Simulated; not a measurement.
# Run report: Ga3AsP2, band-structure calculation

The run: band-structure calculation of Ga3AsP2 (I-4m2, 6 atoms in the cell). Method and program: DFT PBE, scalar-relativistic, plane waves, PAW, no spin polarisation.

The structure was made by a generator, so it may or may not be a known phase. Figures and captions count atoms from 1; the log counts them from 0 in places.

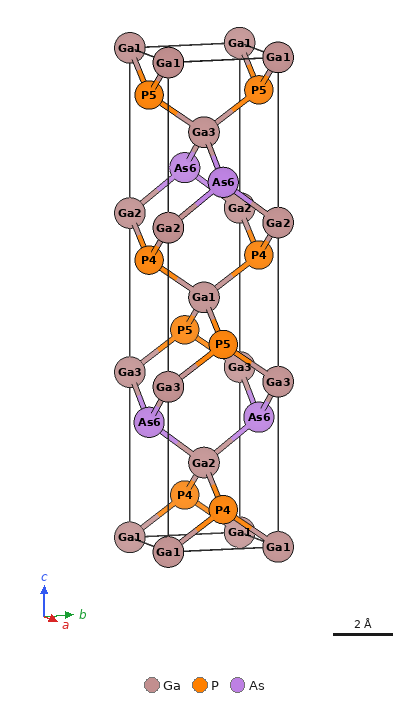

The input geometry (ball-and-stick view of the cell 2 times as large as that of the calculation, set on its symmetry axes, seen slightly off an axis; atoms are numbered from 1 in the order of the input). An atom can appear more than once, as a periodic image. Near neighbours in the periodic cell (some may lie outside the picture): Ga has 4 P at 2.40 Å; Ga has 2 As at 2.46 Å and 2 P at 2.40 Å; P has 4 Ga at 2.40 Å; As has 4 Ga at 2.46 Å.

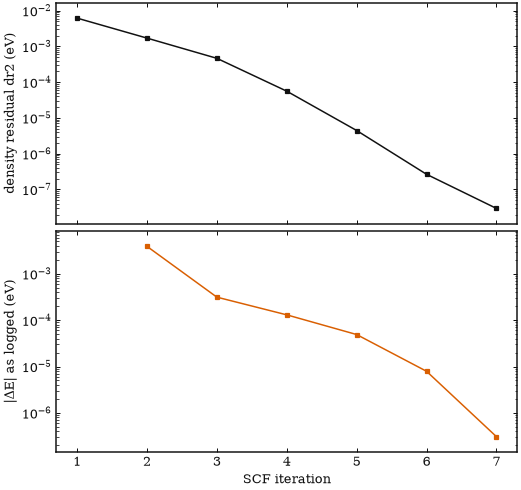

Convergence of the self-consistent field: density residual dr2 and size of the energy change against the SCF iteration. The residual falls at every step.

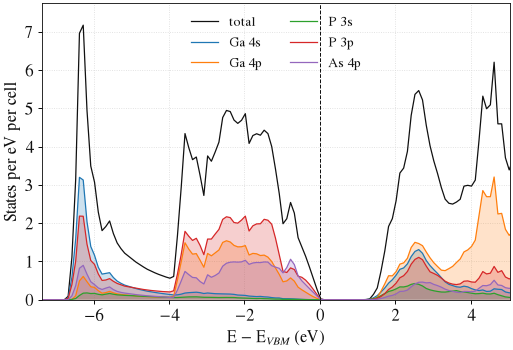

Density of states (projected on Löwdin-orthogonalised atomic shells), with energies from the valence-band top. There is a gap of 1.04 eV on the k-point mesh.

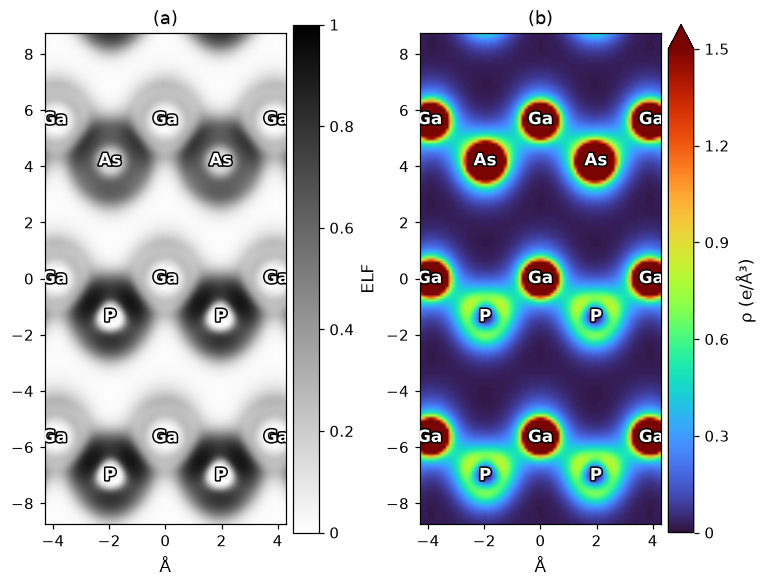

(a) ELF; (b) valence pseudo-density on the (010) plane of the conventional cell. Atoms in the plane: Ga, P and As. Ga–P (2.40 Å): the density is about 0.52 e/Å³ at the midpoint; the ELF is about 0.75 at the midpoint. Ga–As (2.46 Å): ρ is about 0.49 e/Å³ halfway; the ELF peaks at about 0.80 between the atoms, which marks localised, shared-pair bonding. Away from the nuclei the density in this plane falls to 0.01 e/Å³ at its lowest. The strong features right at Ga lie inside the PAW spheres (semicore, d or f shells) and say nothing about bonding. The plotted fields are those of the smooth pseudo-waves, so they aren't physical inside the PAW spheres.

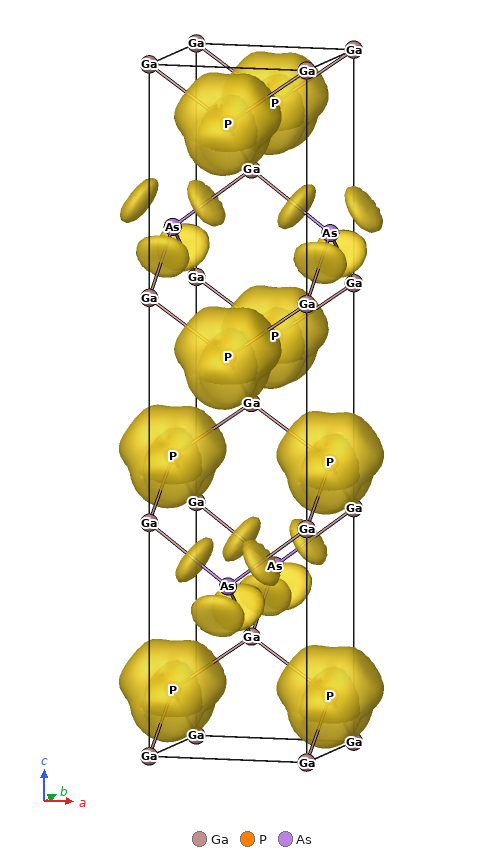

Isosurface of the electron localisation function at 0.7 (yellow), seen slightly off an axis. Only the valence region is drawn (cores and ρ < 0.01 e/Å³ removed). Sticks mark near contacts. The outline is the cell set on symmetry axes. Values along some short contacts: Ga–P (2.40 Å): the ELF is about 0.75 at the midpoint.

The input that produced these results follows, with the program's output.

### The input
```yaml
crystal:
  lattice:
    - [-1.9735283107, 1.9735283107, 8.3829158382]
    - [1.9735283107, -1.9735283107, 8.3829158382]
    - [1.9735283107, 1.9735283107, -8.3829158382]
  atoms:
    - { symbol: Ga, position: [0.0, 0.0, 0.0] }
    - { symbol: Ga, position: [0.6625269662, 0.6625269662, 0.0] }
    - { symbol: Ga, position: [0.3374730338, 0.3374730338, 0.0] }
    - { symbol: P, position: [0.5813004453, 0.0813004453, 0.5] }
    - { symbol: P, position: [0.9186995547, 0.4186995547, 0.5] }
    - { symbol: As, position: [0.25, 0.75, 0.5] }
basis:
  ecutwfc: 420
kpoints:
  mp_grid: { grid: [10, 10, 10] }
  band_path:
    path:
      - [[0.0, 0.0, 0.0], [0.0, 0.0, 0.5], [0.25, 0.25, 0.25], [0.0, 0.5, 0.0], [0.0, 0.0, 0.0], [0.5, 0.5, -0.5], [0.26385596, 0.73614404, -0.26385596]]
      - [[-0.26385596, 0.26385596, 0.26385596], [0.0, 0.0, 0.0]]
      - [[0.0, 0.0, 0.5], [-0.02771191, 0.02771191, 0.5]]
      - [[0.5, 0.5, -0.02771191], [0.5, 0.5, -0.5]]
    npoints: 14
hamiltonian:
  xc: pbe
scf:
  occupations: { method: gaussian, width: 0.02 }
  n_extra_bands: 15
output:
  forces: true
  stress: true
  eigenvalues: true
  populations: true
  dos: { projected: true, de: 0.02, nscf_kmesh: { grid: [15, 15, 15] } }
  bader: true
  write_density: true
  write_potential: true
  elf: true
  volumetric_format: npy
```

Run as:
```bash
dft run input.yaml --threads 1 --pin off --max-ram 2560MiB --backend cpu --events-out ev --progress --plain --runs-dir out
```

### What the program printed
```
basis.fft_grid_basis auto: the FFT boxes are laid along the combinations [[1, -1, 0], [0, 1, 0], [1, 0, 1]] of the cell's own vectors, 5.582, 8.835 and 3.947 Å long. The dense box has 40×60×27 points. Along the cell's own vectors, as sized, it would have 60×60×60, 3.33 times as many. Of the 8 symmetry operations that the crystal satisfies within crystal.symmetry.tolerance (time reversal apart; of a slab, those that keep its plane) the dense box along the cell's own vectors carries 8, and the one as laid loses 7 of those. basis.fft_grid_basis: typed keeps the cell's own vectors: state it where this run's energies or levels are differenced outside the engine with another run's, or held beside a run that keeps those vectors. Those combinations have planes normal to reciprocal vector 3, as the cell's own vectors have. Each planar average written beside output.write_density, output.write_potential has a row for each plane of the box: 27. The volumetric files lie along those combinations, not along the cell's own vectors: a cube or XSF file states them, and fields.json those of NumPy files.
scf.n_extra_bands = 15 over 32 filled bands (N_el = 64.0): the run solves 47 bands
Engine: dft, x86_64-unknown-linux-gnu
Pseudopotentials: kind: paw
Pseudopotential: Ga, paw, valence charge 13, recommended cutoff 420 eV (normal), Ga.paw
Pseudopotential: P, paw, valence charge 5, recommended cutoff 420 eV (normal), P.paw
Pseudopotential: As, paw, valence charge 15, recommended cutoff 420 eV (normal), As.paw
Functional definition: PBE
  parameter kappa = 0.804
  parameter beta = 0.06672455060314922
  exchange = pbe_x(kappa = kappa, mu = beta*pi^2/3)
  correlation = pbe_c(beta = beta)
Crystal: 6 atoms, lattice volume = 130.600 Å³
Basis set: ecut = 420 eV, 2545 PW (Γ), FFT grids on a1−a2, a2, a1+a3, exchange–correlation on 80×120×54 points (8 copies of the dense FFT grid, shifted against one another)
Bands: 47, of which v1, the nominal top of the filled ones, is band 32 counted from 1 (31 counted from 0)
Symmetry: 8 space group operations
Space group: I-4m2 (ITA 119), of the structure as read, at distance tolerance 5.1e-5 Å
k-points: 102 of 1000 (time reversal used)
Non-local potential: Ga, projectors of the file, l = 0: 2, l = 1: 2, l = 2: 3, l = 3: 1
Non-local potential: P, projectors of the file, l = 0: 2, l = 1: 2, l = 2: 2
Non-local potential: As, projectors of the file, l = 0: 2, l = 1: 2, l = 2: 3, l = 3: 1
PAW form: soft (Blöchl's): semilocal exchange-correlation on the pseudo side does not see the compensation charge
PAW one-centre angular grid: Ga, 590 points (default); XC on 64 Gauss nodes
PAW one-centre angular grid: P, 110 points (default); XC on 64 Gauss nodes
PAW one-centre angular grid: As, 590 points (default); XC on 64 Gauss nodes
Initial density: superposition of atomic densities (neutral atoms: chi_scale 0, normalization atom), corrected by the library's trained network
Initial wavefunctions: pseudopotential atomic-orbital guess
Functional: x = pbe(κ = 0.804, μ = 0.2195149727645171), c = pbe(β = 0.06672455060314922)
SCF iter   1: F=—  HF=-17718.937412 eV  |F-HF|=—  |Δ(HF+E_count)|=         —  Δρ=1.73e-3  dr2=6.15e-3  ethr=1.77e-3  ⟨swp⟩=6.7  Hψ=21144  notcnv=0  defer=135
preconditioner: auto → Resta (q_TF=auto, 2.423 Å⁻¹)  ε∞=3.2  [insulator: Δε(μ)=1.038 eV  Ē_g=16.178 eV  σ=0.020 eV  W_gap=1.00  n_scr=34 (ndim 8)  ℏωp=23.9 eV  f_vac=0.037  D(μ)=0.00/eV (n_scr^D=0)  ε∞_Penn≈3.2]
SCF iter   2: F=—  HF=-17718.933509 eV  |F-HF|=—  |Δ(HF+E_count)|=   3.90e-3  Δρ=1.16e-3  dr2=1.70e-3  ethr=9.60e-6  ⟨swp⟩=2.3  Hψ=9091  notcnv=0  defer=850
SCF iter   3: F=—  HF=-17718.933195 eV  |F-HF|=—  |Δ(HF+E_count)|=   3.13e-4  Δρ=4.50e-4  dr2=4.63e-4  ethr=2.65e-6  ⟨swp⟩=2.0  Hψ=6989  notcnv=0  defer=850
SCF iter   4: F=—  HF=-17718.933325 eV  |F-HF|=—  |Δ(HF+E_count)|=   1.30e-4  Δρ=1.99e-4  dr2=5.59e-5  ethr=7.23e-7  ⟨swp⟩=2.0  Hψ=5168  notcnv=0  defer=850
SCF iter   5: F=—  HF=-17718.933374 eV  |F-HF|=—  |Δ(HF+E_count)|=   4.89e-5  Δρ=4.79e-5  dr2=4.45e-6  ethr=8.73e-8  ⟨swp⟩=2.0  Hψ=6698  notcnv=0  defer=850
SCF iter   6: F=—  HF=-17718.933382 eV  |F-HF|=—  |Δ(HF+E_count)|=   7.89e-6  Δρ=1.80e-5  dr2=2.66e-7  ethr=6.95e-9  ⟨swp⟩=2.0  Hψ=7209  notcnv=0  defer=850
SCF iter   7: F=-17718.933382 eV  HF=-17718.933382 eV  |F-HF|=4.99e-8  |Δ(HF+E_count)|=   3.07e-7  Δρ=4.50e-6  dr2=2.96e-8  ethr=1.56e-10  ⟨swp⟩=16.7  Hψ=39092  notcnv=0
SCF 1 converged in 7 iterations: F = -17718.933382 eV  dr2 = 2.96e-8
  greatest PAW one-centre occupation: 0.999 electrons in one spin orbital (limit 2), on the As atom at site 5 (counted from 0), in its partial waves of l = 2
NSCF: frozen V_eff on 130 k-points
NSCF: frozen V_eff on 288 k-points
SCF converged after 7 iterations
Free energy (F): -17718.933382 eV
Harris-Foulkes:  -17718.933382 eV  (|F-HF|=4.99e-8)
Internal energy: -17718.933382 eV  (E = F + TS)
E sigma→0 (E₀):  -17718.933382 eV
Fermi energy:    7.590139 eV
--- Per-component energies (eV) ---
  E_band       = -455.558406
  E_kinetic    = 588.824342
  E_local      = -8798.631597  (includes V_loc(G=0)·N_el)
  E_nonlocal   = 671.840314
  E_hartree    = 4237.247332
  E_xc         = -408.386236
  E_vxc        = -373.375232  (∫ρ·V_xc dr)
  E_paw        = -8941.596493  (= ΣΔE_a)
  E_vpaw       = -1018.709627  (= ΣTr[D̂ρ^β])
  E_aug_tail   = -0.000333  (compensation charges beyond the density's cutoff)
  E_ewald      = -5068.230713
  E_smearing   = -0.000000  (= −TS)
  E_closure    = -0.000000  (closes the sum)
  Σ components = -17718.933382   (vs F -17718.933382, Δ=0.00e0)
--- Forces (eV/Å), atoms counted from 1 ---
  atom   1  Ga    -0.00000000     0.00000000     0.00000000
  atom   2  Ga    -0.00000000     0.00000000     0.00011519
  atom   3  Ga    -0.00000000     0.00000000    -0.00011519
  atom   4  P      0.00000000     0.00000000     0.00079899
  atom   5  P      0.00000000     0.00000000    -0.00079899
  atom   6  As     0.00000000     0.00000000    -0.00000000
  max |Σ_I F_I| component: 1.21e-17 eV/Å
--- Stress (GPa, compression-positive) ---
        0.014928       0.000000      -0.000000
        0.000000       0.014928       0.000000
       -0.000000       0.000000      -0.022468
  P = ⅓ Tr σ = 0.0025 GPa (0.025 kbar)
--- Band table (eV; the first three rows and the last of 102) ---
  k-point 0: bands = ["-27.8189", "-27.8189", "-27.8140", "-27.8122", "-27.8044", "-7.6285", "-7.6023", "-7.5434", "-7.5434", "-7.5311", "-7.4945", "-7.4945", "-7.4931", "-7.4826", "-7.4826", "-7.4619", "-7.4556", "-7.4438", "-7.4340", "-7.4312", "-5.2870", "-3.7753", "-3.5542", "1.9213", "1.9920", "4.7226", "4.7226", "5.0712", "5.0712", "7.0170", "7.0684", "7.0684", "8.1116", "8.6682", "8.8353", "9.8038", "9.9132", "10.8695", "10.8695", "10.9531", "14.9180", "14.9180", "15.0926", "15.0926", "15.2499", "15.6074", "15.8484"]
  k-point 1: bands = ["-27.8189", "-27.8189", "-27.8138", "-27.8121", "-27.8044", "-7.6251", "-7.6010", "-7.5535", "-7.5406", "-7.5263", "-7.4982", "-7.4975", "-7.4917", "-7.4857", "-7.4848", "-7.4620", "-7.4521", "-7.4427", "-7.4354", "-7.4326", "-5.1276", "-3.6725", "-3.4505", "1.7388", "1.7948", "4.3397", "4.5014", "4.9079", "5.0225", "5.7922", "6.5974", "6.6388", "9.2659", "9.4714", "9.5986", "10.3292", "10.4449", "10.4695", "11.4775", "11.5712", "13.2889", "13.3951", "14.8741", "15.0169", "15.4642", "16.0905", "16.4481"]
  k-point 2: bands = ["-27.8190", "-27.8190", "-27.8131", "-27.8119", "-27.8046", "-7.6198", "-7.6018", "-7.5787", "-7.5344", "-7.5135", "-7.5003", "-7.4983", "-7.4972", "-7.4881", "-7.4812", "-7.4651", "-7.4453", "-7.4422", "-7.4372", "-7.4370", "-4.6664", "-3.3974", "-3.1740", "1.3105", "1.3511", "3.6305", "3.7782", "4.0431", "5.0871", "5.2464", "5.8041", "5.8393", "9.4954", "10.3866", "10.7318", "10.8065", "11.4156", "11.5945", "12.0596", "12.1516", "12.8236", "13.0114", "14.3546", "14.7484", "14.8744", "15.9246", "16.1266"]
  k-point 101: bands = ["-27.8189", "-27.8189", "-27.8140", "-27.8122", "-27.8044", "-7.6396", "-7.5691", "-7.5556", "-7.5402", "-7.5402", "-7.5053", "-7.5053", "-7.4941", "-7.4751", "-7.4751", "-7.4616", "-7.4525", "-7.4453", "-7.4359", "-7.4296", "-4.9076", "-4.7894", "-2.6278", "0.4195", "4.4356", "4.4356", "4.5243", "4.6827", "5.9086", "5.9086", "6.2958", "6.2958", "8.6898", "8.7537", "9.5043", "9.9796", "10.4027", "10.4403", "12.2793", "12.2793", "12.3881", "12.3881", "14.5459", "14.5931", "16.7799", "17.0320", "17.1834"]
--- Löwdin populations: 6 sites ---
  site symbol       q [e]
     0     Ga     12.9426
     1     Ga     12.9428
     2     Ga     12.9428
     3      P      5.0066
     4      P      5.0066
     5     As     15.0188
  spilling = 0.002182 (of n_electrons = 64.000000)
--- Bader charges: 6 sites ---
  site symbol  charge [e]  shift [e]
     0     Ga      0.8341     0.0008
     1     Ga      0.7607     0.0006
     2     Ga      0.7607     0.0006
     3      P     -0.8325     0.0008
     4      P     -0.8325     0.0008
     5     As     -0.6906     0.0004
  estimated error of the sums over rays = 4.5e-4 e
```

### File bader_charges.tsv
```
# site	symbol	x_ang	y_ang	z_ang	partial_charge_e	electrons	volume_ang3	relative_density_drop	shared_charge_e	partial_wave_shift_e
# quadrature_error_electrons = 4.5e-4
0	Ga	0.0000	0.0000	0.0000	0.83414	30.16586	15.96	-	0.83414	0.00085
1	Ga	0.0000	0.0000	11.1078	0.76071	30.23929	16.58	-	0.76071	0.00062
2	Ga	0.0000	0.0000	5.6580	0.76070	30.23930	16.58	-	0.76070	0.00062
3	P	0.0000	1.9735	1.3631	-0.83247	15.83247	26.56	-	-0.83247	0.00082
4	P	0.0000	1.9735	7.0198	-0.83246	15.83246	26.56	-	-0.83246	0.00082
5	As	1.9735	0.0000	4.1915	-0.69062	33.69062	28.35	-	-0.69062	0.00044
```

### File populations.tsv
```
# site	symbol	l	j	q
# orbitals = lowdin
# n_electrons = 64.000000
# spilling = 0.002182
0	Ga	0_4S	-	1.107105
0	Ga	1_4P	-	1.849467
0	Ga	2_3D	-	9.986067
1	Ga	0_4S	-	1.116078
1	Ga	1_4P	-	1.840092
1	Ga	2_3D	-	9.986661
2	Ga	0_4S	-	1.116078
2	Ga	1_4P	-	1.840092
2	Ga	2_3D	-	9.986661
3	P	0_3S	-	1.357363
3	P	1_3P	-	3.649262
4	P	0_3S	-	1.357363
4	P	1_3P	-	3.649262
5	As	0_4S	-	1.468177
5	As	1_4P	-	3.553658
5	As	2_3D	-	9.996985
```

### Summary

- outcome: converged
- space group (tolerance 0.01 Å): I-4m2 (119)
- electrons treated: 64
- free energy: −17718.9334 eV
- Fermi energy: 7.590 eV
- gap on the k-point mesh: 1.04 eV
- gap on the band path: 1.04 eV
- pressure: 0.00 GPa
- largest force (length of the vector): 0.001 eV/Å
- hardware: 1 thread of Intel Xeon @ 2.50GHz (Skylake/Cascade Lake), 189 GiB of memory available, shared host
- wall time: 9.8 min
- peak memory: 1.2 GiB
